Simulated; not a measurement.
**Nudged elastic band, with input and output: RuB$_{9}$N$_{9}$ (part 1 of 2)**

System: RuB$_{9}$N$_{9}$ (slab, 19 atoms in the cell).
Method: DFT LDA, scalar-relativistic, plane waves, PAW, PAW set soft_1, no spin polarisation.

One setting was made poor on purpose. It belongs to a series of runs on one base structure; here: band between the two ends. Figures and captions count atoms from 1; the log counts them from 0 in places.

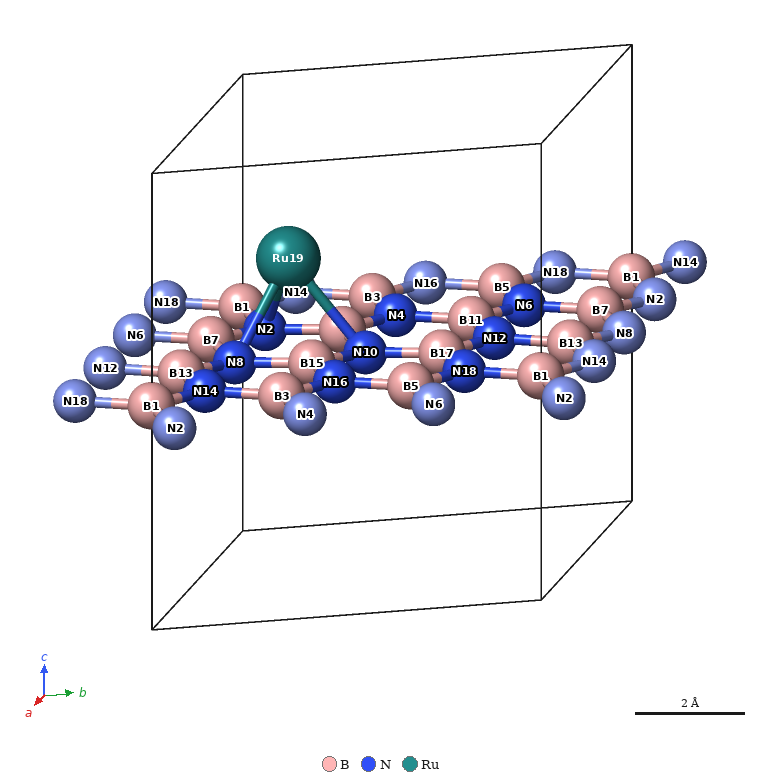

Fig. 1: The input geometry (ball-and-stick view of the cell of the calculation, with the vacuum cut short, seen slightly off an axis; neighbours outside the cell are drawn fainter; atoms are numbered from 1 in the order of the input). An atom can appear more than once, as a periodic image.

Input
```yaml
crystal:
  lattice:
    - [7.53, 0.0, 0.0]
    - [-3.765, 6.521171, 0.0]
    - [0.0, 0.0, 11.0]
  atoms:
    - { symbol: B, position: [-0.00167666, -0.00204752, 0.09305337] }
    - { symbol: "N", position: [0.22107518, 0.10932759, 0.08642009] }
    - { symbol: B, position: [0.00082326, 0.33335515, 0.09358552] }
    - { symbol: "N", position: [0.22133049, 0.44452713, 0.09346264] }
    - { symbol: B, position: [0.00081534, 0.66505105, 0.09356162] }
    - { symbol: "N", position: [0.22131501, 0.7743616, 0.09342707] }
    - { symbol: B, position: [0.33215359, -0.0039341, 0.09335366] }
    - { symbol: "N", position: [0.55651361, 0.10934768, 0.08645568] }
    - { symbol: B, position: [0.33218761, 0.33366819, 0.09336723] }
    - { symbol: "N", position: [0.5565229, 0.44476536, 0.08638636] }
    - { symbol: B, position: [0.33250085, 0.66503858, 0.0935917] }
    - { symbol: "N", position: [0.55570201, 0.77664503, 0.09402408] }
    - { symbol: B, position: [0.66788986, -0.00204439, 0.09308857] }
    - { symbol: "N", position: [0.88920423, 0.11014841, 0.09402869] }
    - { symbol: B, position: [0.6698022, 0.33370732, 0.09335492] }
    - { symbol: "N", position: [0.89150768, 0.44454741, 0.09342109] }
    - { symbol: B, position: [0.66788934, 0.66751703, 0.09302424] }
    - { symbol: "N", position: [0.88920514, 0.77664296, 0.09398717] }
    - { symbol: Ru, position: [0.44483976, 0.22104261, 0.2420428] }
basis:
  ecutwfc: 420.0
kpoints:
  mp_grid: { grid: [2, 2, 1] }
hamiltonian:
  xc: lda
  pseudopotentials: { kind: paw, paw: { folder: soft_1 } }
scf:
  occupations: { method: fermi_dirac, width: 0.05 }
  lower_state_search: "off"
  max_iter: 86
neb:
  images: 1
  f_tol: 0.05
  max_iterations: 50
  order_check: false
  final_atoms:
    - { symbol: B, position: [0.00081535, -0.0016156, 0.09356162] }
    - { symbol: "N", position: [0.22131502, 0.10769495, 0.09342707] }
    - { symbol: B, position: [-0.00167665, 0.33128583, 0.09305337] }
    - { symbol: "N", position: [0.22107519, 0.44266094, 0.08642009] }
    - { symbol: B, position: [0.00082327, 0.6666885, 0.09358552] }
    - { symbol: "N", position: [0.2213305, 0.77786048, 0.09346264] }
    - { symbol: B, position: [0.33250086, -0.00162807, 0.0935917] }
    - { symbol: "N", position: [0.55570202, 0.10997838, 0.09402408] }
    - { symbol: B, position: [0.3321536, 0.32939925, 0.09335366] }
    - { symbol: "N", position: [0.55651362, 0.44268103, 0.08645568] }
    - { symbol: B, position: [0.33218762, 0.66700154, 0.09336723] }
    - { symbol: "N", position: [0.55652291, 0.77809871, 0.08638636] }
    - { symbol: B, position: [0.66788935, 0.00085038, 0.09302424] }
    - { symbol: "N", position: [0.88920515, 0.10997631, 0.09398717] }
    - { symbol: B, position: [0.66788987, 0.33128896, 0.09308857] }
    - { symbol: "N", position: [0.88920424, 0.44348176, 0.09402869] }
    - { symbol: B, position: [0.66980221, 0.66704067, 0.09335492] }
    - { symbol: "N", position: [0.89150769, 0.77788076, 0.09342109] }
    - { symbol: Ru, position: [0.44483977, 0.55437596, 0.2420428] }
```

Launch command:
```bash
dft run input.yaml --threads 1 --pin off --max-ram 3072MiB --backend cpu --events-out ev --progress --plain --runs-dir out
```

Output
```
Warning: neb: disabling space-group detection — the band's intermediate images generally break the endpoint symmetry, so no spatial operation reduces the k-mesh or symmetrises the density, except that a semilocal band can use its path's symmetry ahead of convergence; time reversal is kept, so that k and −k are solved as one point where they differ and the mesh holds both, and exact exchange and, on two spinor components, a DFT+U term hold to it where the run has them: on two components no moment then forms, and a state that bears one, which a typed moment (crystal.atoms[].spin; refused beside efield: under a hybrid functional) reaches, can lie lower, under hf by electronvolts; crystal.symmetry.detect: false (a key that needs symmetry detection or time reversal refuses this as the deck is read) with time_reversal: false beside it drops time reversal too
Warning: [file] the record states the generating functional pbe (its physics header spells it `PBE`), which answers neither for hamiltonian.xc's functional nor for the lda family's — results may be inconsistent (PPs are generated against a specific XC)
Warning: [file] the record states the generating functional pbe (its physics header spells it `PBE`), which answers neither for hamiltonian.xc's functional nor for the lda family's — results may be inconsistent (PPs are generated against a specific XC)
Warning: [file] the record states the generating functional pbe (its physics header spells it `PBE`), which answers neither for hamiltonian.xc's functional nor for the lda family's — results may be inconsistent (PPs are generated against a specific XC)
Engine: dft, aarch64-unknown-linux-gnu
Pseudopotentials: kind: paw
Pseudopotential: B, paw, valence charge 3, recommended cutoff 420 eV (normal), [file]
Pseudopotential: N, paw, valence charge 5, recommended cutoff 420 eV (normal), [file]
Pseudopotential: Ru, paw, valence charge 16, recommended cutoff 420 eV (normal), [file]
Functional definition: SPW92
  exchange = slater_x
  correlation = pw_c
NEB image 0
Crystal: 19 atoms, lattice volume = 540.149 Å³
Basis set: ecut = 420 eV, 10609 PW (Γ)
Bands: 63, of which v1, the nominal top of the filled ones, is band 44 counted from 1 (43 counted from 0)
Symmetry: 1 space group operations
k-points: 4
Non-local potential: B, projectors of the file, l = 0: 2, l = 1: 2, l = 2: 1
Non-local potential: N, projectors of the file, l = 0: 2, l = 1: 2, l = 2: 1
Non-local potential: Ru, projectors of the file, l = 0: 3, l = 1: 2, l = 2: 2, l = 3: 1
PAW form: soft (Blöchl's): semilocal exchange-correlation on the pseudo side does not see the compensation charge
PAW frozen core: B, regenerated for the run's functional, and the local potential with it (the file was generated under x = pbe(κ = 0.804, μ = 0.2195149727645171), c = pbe(β = 0.06672455060314922))
PAW frozen core: N, regenerated for the run's functional, and the local potential with it (the file was generated under x = pbe(κ = 0.804, μ = 0.2195149727645171), c = pbe(β = 0.06672455060314922))
PAW frozen core: Ru, regenerated for the run's functional, and the local potential with it (the file was generated under x = pbe(κ = 0.804, μ = 0.2195149727645171), c = pbe(β = 0.06672455060314922))
PAW one-centre angular grid: B, 110 points (default); XC on 64 Gauss nodes
PAW one-centre angular grid: N, 110 points (default); XC on 64 Gauss nodes
PAW one-centre angular grid: Ru, 590 points (default); XC on 64 Gauss nodes
Initial density: superposition of atomic densities (neutral atoms: chi_scale 0, normalization atom)
Initial wavefunctions: pseudopotential atomic-orbital guess
Functional: x = slater, c = lda
SCF iter   1: F=—  HF=-10506.835029 eV  |F-HF|=—  |Δ(HF+E_count)|=         —  Δρ=9.26e-2  dr2=5.95e1  ethr=3.10e-3  ⟨swp⟩=8.0  Hψ=1333  notcnv=0  defer=12
preconditioner: auto → LDOS  [insulator: Δε(μ)=0.130 eV  Ē_g=12.617 eV  σ=0.050 eV  W_gap=0.54  n_scr=84 (ndim 8)  ℏωp=12.6 eV  f_vac=0.578  D(μ)=13.35/eV (n_scr^D=96)  ε∞_Penn≈2.0  β→1.0]
SCF iter   2: F=—  HF=-10497.794074 eV  |F-HF|=—  |Δ(HF+E_count)|=    9.04e0  Δρ=8.76e-2  dr2=3.36e1  ethr=3.10e-3  ⟨swp⟩=6.2  Hψ=735  notcnv=0  defer=40
SCF iter   3: F=—  HF=-10488.835102 eV  |F-HF|=—  |Δ(HF+E_count)|=    8.96e0  Δρ=2.17e-2  dr2=3.51e0  ethr=3.10e-3  ⟨swp⟩=4.5  Hψ=653  notcnv=0  defer=38
SCF iter   4: F=—  HF=-10488.324122 eV  |F-HF|=—  |Δ(HF+E_count)|=   5.11e-1  Δρ=1.26e-2  dr2=1.66e0  ethr=3.10e-3  ⟨swp⟩=2.8  Hψ=413  notcnv=0  defer=38
SCF iter   5: F=—  HF=-10488.280948 eV  |F-HF|=—  |Δ(HF+E_count)|=   4.32e-2  Δρ=1.99e-2  dr2=1.46e0  ethr=1.89e-3  ⟨swp⟩=2.5  Hψ=257  notcnv=0  defer=38
SCF iter   6: F=—  HF=-10488.157917 eV  |F-HF|=—  |Δ(HF+E_count)|=   1.23e-1  Δρ=1.20e-2  dr2=6.07e-1  ethr=1.66e-3  ⟨swp⟩=2.8  Hψ=322  notcnv=0  defer=37
SCF iter   7: F=—  HF=-10488.105898 eV  |F-HF|=—  |Δ(HF+E_count)|=   5.20e-2  Δρ=4.14e-3  dr2=1.66e-1  ethr=6.90e-4  ⟨swp⟩=2.0  Hψ=250  notcnv=0  defer=37
SCF iter   8: F=—  HF=-10488.088679 eV  |F-HF|=—  |Δ(HF+E_count)|=   1.72e-2  Δρ=1.62e-3  dr2=2.76e-2  ethr=1.88e-4  ⟨swp⟩=4.0  Hψ=274  notcnv=0  defer=37
SCF iter   9: F=—  HF=-10488.089411 eV  |F-HF|=—  |Δ(HF+E_count)|=   7.32e-4  Δρ=1.60e-3  dr2=8.44e-3  ethr=3.14e-5  ⟨swp⟩=2.0  Hψ=344  notcnv=0  defer=37
SCF iter  10: F=—  HF=-10488.090652 eV  |F-HF|=—  |Δ(HF+E_count)|=   1.24e-3  Δρ=2.38e-3  dr2=1.45e-2  ethr=9.59e-6  ⟨swp⟩=2.0  Hψ=355  notcnv=0  defer=37
SCF iter  11: F=—  HF=-10488.089793 eV  |F-HF|=—  |Δ(HF+E_count)|=   8.59e-4  Δρ=9.62e-4  dr2=2.51e-3  ethr=9.59e-6  ⟨swp⟩=1.0  Hψ=215  notcnv=0  defer=37
SCF iter  12: F=—  HF=-10488.089805 eV  |F-HF|=—  |Δ(HF+E_count)|=   1.25e-5  Δρ=2.25e-4  dr2=1.57e-4  ethr=2.85e-6  ⟨swp⟩=2.0  Hψ=223  notcnv=0  defer=37
SCF iter  13: F=—  HF=-10488.089835 eV  |F-HF|=—  |Δ(HF+E_count)|=   2.96e-5  Δρ=5.01e-5  dr2=8.74e-6  ethr=1.79e-7  ⟨swp⟩=2.0  Hψ=235  notcnv=0  defer=37
SCF iter  14: F=—  HF=-10488.089595 eV  |F-HF|=—  |Δ(HF+E_count)|=   2.40e-4  Δρ=1.88e-5  dr2=1.40e-6  ethr=9.94e-9  ⟨swp⟩=2.0  Hψ=385  notcnv=0  defer=37
SCF iter  15: F=—  HF=-10488.089596 eV  |F-HF|=—  |Δ(HF+E_count)|=   1.17e-6  Δρ=2.81e-5  dr2=2.09e-6  ethr=1.59e-9  ⟨swp⟩=2.0  Hψ=373  notcnv=0  defer=37
SCF iter  16: F=—  HF=-10488.089596 eV  |F-HF|=—  |Δ(HF+E_count)|=   1.35e-7  Δρ=9.98e-6  dr2=2.94e-7  ethr=1.59e-9  ⟨swp⟩=1.0  Hψ=215  notcnv=0  defer=37
SCF iter  17: F=-10488.089596 eV  HF=-10488.089596 eV  |F-HF|=1.22e-8  |Δ(HF+E_count)|=   1.01e-7  Δρ=2.47e-6  dr2=4.58e-8  ethr=1.14e-10  ⟨swp⟩=4.0  Hψ=770  notcnv=0
SCF 1 converged in 17 iterations: F = -10488.089596 eV  dr2 = 4.58e-8
  greatest PAW one-centre occupation: 1.000 electrons in one spin orbital (limit 2), on the Ru atom at site 18 (counted from 0), in its partial waves of l = 0
NSCF: frozen V_eff on 4 k-points
NEB image 2
SCF iter   1: F=—  HF=-10506.834504 eV  |F-HF|=—  |Δ(HF+E_count)|=         —  Δρ=9.26e-2  dr2=5.95e1  ethr=3.10e-3  ⟨swp⟩=8.2  Hψ=1351  notcnv=0  defer=11
preconditioner: auto → LDOS  [insulator: Δε(μ)=0.130 eV  Ē_g=12.617 eV  σ=0.050 eV  W_gap=0.54  n_scr=84 (ndim 8)  ℏωp=12.6 eV  f_vac=0.578  D(μ)=13.34/eV (n_scr^D=96)  ε∞_Penn≈2.0  β→1.0]
SCF iter   2: F=—  HF=-10497.761427 eV  |F-HF|=—  |Δ(HF+E_count)|=    9.07e0  Δρ=8.75e-2  dr2=3.35e1  ethr=3.10e-3  ⟨swp⟩=6.2  Hψ=735  notcnv=0  defer=40
SCF iter   3: F=—  HF=-10488.834654 eV  |F-HF|=—  |Δ(HF+E_count)|=    8.93e0  Δρ=2.16e-2  dr2=3.51e0  ethr=3.10e-3  ⟨swp⟩=4.5  Hψ=653  notcnv=0  defer=38
SCF iter   4: F=—  HF=-10488.321591 eV  |F-HF|=—  |Δ(HF+E_count)|=   5.13e-1  Δρ=1.22e-2  dr2=1.64e0  ethr=3.10e-3  ⟨swp⟩=2.8  Hψ=413  notcnv=0  defer=38
SCF iter   5: F=—  HF=-10488.244704 eV  |F-HF|=—  |Δ(HF+E_count)|=   7.69e-2  Δρ=1.74e-2  dr2=1.23e0  ethr=1.86e-3  ⟨swp⟩=2.5  Hψ=257  notcnv=0  defer=38
[...]
NSCF: frozen V_eff on 4 k-points
NEB end point (image 0): max|allowed force component| = 1.027e-2 eV/Å (the criterion of neb.relax_end_points is 1.000e-2)
NEB end point (image 2): max|allowed force component| = 1.042e-2 eV/Å (the criterion of neb.relax_end_points is 1.000e-2)
NEB image 1
preconditioner: auto → LDOS  [metal: Δε(μ)=0.034 eV  Ē_g=14.494 eV  σ=0.050 eV  W_gap=0.17  n_scr=84 (ndim 8)  ℏωp=13.7 eV  f_vac=0.577  D(μ)=8.76/eV (n_scr^D=40)  β→1.0]
NEB iter   1: max|band force component| = 8.097e0 eV/Å  barrier→ = 1.5437 eV  barrier← = 1.5437 eV  Δτ_max = 0.0905 Å  (52 SCF iters)
NEB image 1
Initial density: handed on by an earlier stage of this run
Initial wavefunctions: those handed on with the density
preconditioner: auto → LDOS  [metal: Δε(μ)=0.093 eV  Ē_g=12.714 eV  σ=0.050 eV  W_gap=0.38  n_scr=84 (ndim 8)  ℏωp=14.3 eV  f_vac=0.621  D(μ)=13.59/eV (n_scr^D=96)  β→1.0]
NEB iter   2: max|band force component| = 3.389e0 eV/Å  barrier→ = 0.8819 eV  barrier← = 0.8819 eV  Δτ_max = 0.0828 Å  (14 SCF iters)
NEB image 1
preconditioner: auto → LDOS  [metal: Δε(μ)=0.085 eV  Ē_g=12.656 eV  σ=0.050 eV  W_gap=0.37  n_scr=84 (ndim 8)  ℏωp=14.3 eV  f_vac=0.620  D(μ)=15.46/eV (n_scr^D=108)  β→1.0]
NEB iter   3: max|band force component| = 1.048e0 eV/Å  barrier→ = 0.6600 eV  barrier← = 0.6600 eV  Δτ_max = 0.1189 Å  (16 SCF iters)
NEB image 1
preconditioner: auto → LDOS  [metal: Δε(μ)=0.073 eV  Ē_g=12.631 eV  σ=0.050 eV  W_gap=0.33  n_scr=84 (ndim 8)  ℏωp=14.3 eV  f_vac=0.619  D(μ)=15.97/eV (n_scr^D=110)  β→1.0]
NEB iter   4: max|band force component| = 3.691e-1 eV/Å  barrier→ = 0.5855 eV  barrier← = 0.5855 eV  CI = image 1  Δτ_max = 0.2000 Å  (16 SCF iters)
NEB image 1
preconditioner: auto → LDOS  [metal: Δε(μ)=0.036 eV  Ē_g=12.629 eV  σ=0.050 eV  W_gap=0.18  n_scr=84 (ndim 8)  ℏωp=14.3 eV  f_vac=0.620  D(μ)=16.31/eV (n_scr^D=110)  β→1.0]
NEB iter   5: max|band force component| = 4.830e-1 eV/Å  barrier→ = 0.5124 eV  barrier← = 0.5124 eV  CI = image 1  Δτ_max = 0.1001 Å  (15 SCF iters)
NEB image 1
preconditioner: auto → LDOS  [metal: Δε(μ)=0.051 eV  Ē_g=12.613 eV  σ=0.050 eV  W_gap=0.25  n_scr=84 (ndim 8)  ℏωp=14.3 eV  f_vac=0.621  D(μ)=16.25/eV (n_scr^D=110)  β→1.0]
NEB iter   6: max|band force component| = 3.869e-1 eV/Å  barrier→ = 0.4839 eV  barrier← = 0.4839 eV  CI = image 1  Δτ_max = 0.1916 Å  (15 SCF iters)
NEB image 1
preconditioner: auto → LDOS  [metal: Δε(μ)=0.087 eV  Ē_g=12.649 eV  σ=0.050 eV  W_gap=0.41  n_scr=84 (ndim 8)  ℏωp=14.3 eV  f_vac=0.623  D(μ)=14.22/eV (n_scr^D=96)  β→1.0]
NEB iter   7: max|band force component| = 2.200e-1 eV/Å  barrier→ = 0.4655 eV  barrier← = 0.4655 eV  CI = image 1  Δτ_max = 0.0441 Å  (15 SCF iters)
NEB image 1
preconditioner: auto → LDOS  [metal: Δε(μ)=0.077 eV  Ē_g=12.605 eV  σ=0.050 eV  W_gap=0.37  n_scr=84 (ndim 8)  ℏωp=14.3 eV  f_vac=0.622  D(μ)=15.34/eV (n_scr^D=108)  β→1.0]
NEB iter   8: max|band force component| = 9.388e-2 eV/Å  barrier→ = 0.4636 eV  barrier← = 0.4636 eV  CI = image 1  Δτ_max = 0.0134 Å  (14 SCF iters)
NEB image 1
preconditioner: auto → LDOS  [metal: Δε(μ)=0.065 eV  Ē_g=12.608 eV  σ=0.050 eV  W_gap=0.32  n_scr=84 (ndim 8)  ℏωp=14.3 eV  f_vac=0.622  D(μ)=15.87/eV (n_scr^D=110)  β→1.0]
NEB image 1
NSCF: frozen V_eff on 4 k-points
the band table was solved once a step of the walk had ended and its energy, with any forces and stress, was formed, with the checks that follow a solve (1302 applications of the Hamiltonian). They found nothing against the state; the energy, forces and stress were not computed again (output.eigenvalues in the input reference)
NEB iter   9: max|band force component| = 3.743e-2 eV/Å  barrier→ = 0.4629 eV  barrier← = 0.4629 eV  CI = image 1  Δτ_max = 0.0000 Å  (13 SCF iters)
```

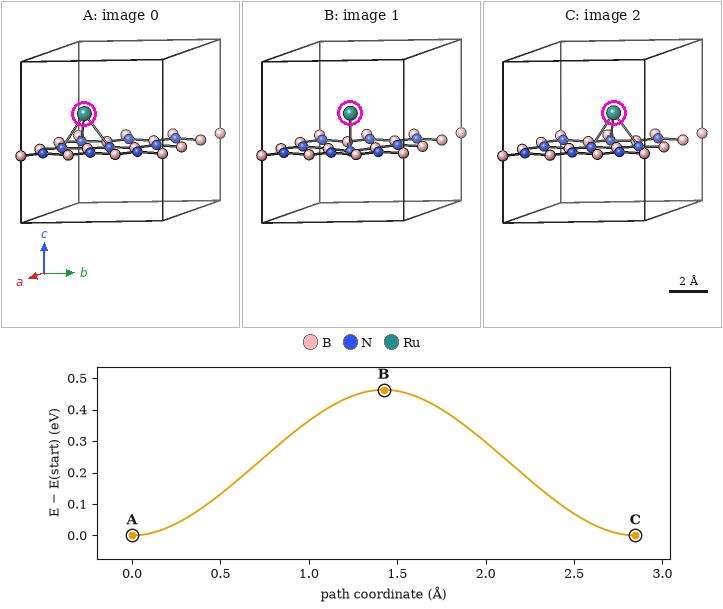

Fig. 2: Images of the last band (counted from 0; ball-and-stick, simulation cell, with the vacuum cut short, seen slightly off an axis), with the moving atom and its periodic copies ringed, above the energy along the path; the line is a cubic interpolation that uses the forces. The highest image is number 1, 0.463 eV above the start and 0.463 eV above the end (the climbing image); start and end have the same energy. The path is 2.85 Å long, and Ru19 moves most (2.51 Å). The band converged in 9 iterations.

The LDA path search behind this (19 atoms in its input) took 2.1 min of wall time on one thread of Arm Neoverse V1, with a peak memory of 0.71 GiB. The host was shared with other jobs. The program was a development build.
